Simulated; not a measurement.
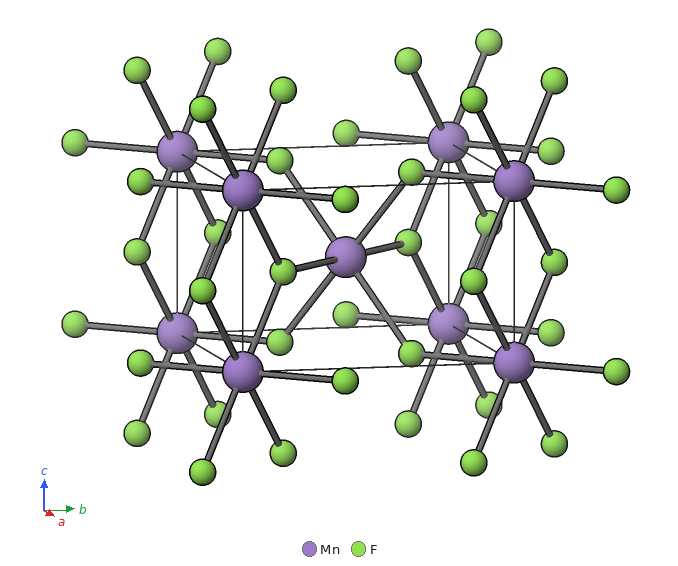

Ball-and-stick model, viewed slightly off an axis. The simulation cell is drawn as a box. A few atoms beyond the faces are included.

```
CELL_PARAMETERS angstrom
5.08019 0.00000 0.00000
0.00000 5.08019 0.00000
0.00000 0.00000 3.33947
ATOMIC_POSITIONS crystal
Mn 0.00000 0.00000 0.00000
Mn 0.50000 0.50000 0.50000
F 0.30400 0.30400 0.00000
F 0.69600 0.69600 0.00000
F 0.80400 0.19600 0.50000
F 0.19600 0.80400 0.50000
```

Electronic-structure method: DFT, PAW plane waves, PBE+U. Parameters: cutoff 420 eV, 5×5×7 k-mesh, Fermi-Dirac smearing of 0.038 eV, U_eff = 3.43 eV on Mn d, collinear spins. The state is antiferromagnetic.

**How are the electrons shared out in a Bader analysis?**

Mn +1.63 e; F -0.82 e.

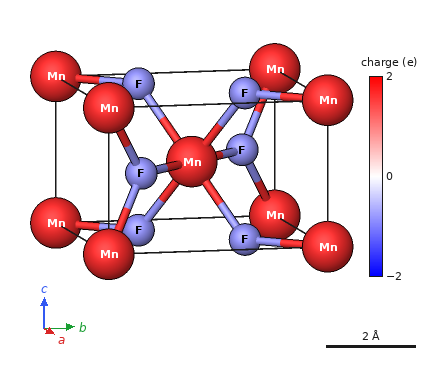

The atoms coloured by those charges.

About the cell: it is a generated cell, made by putting these elements into a known structure type (the compound may or may not exist in this form), and it is unrelaxed. It was run through an electronic-structure code as a DFT input.

The run behind this (6 atoms in its input) took 68 s (wall time) on one thread (processor not recorded). The program was a development build.
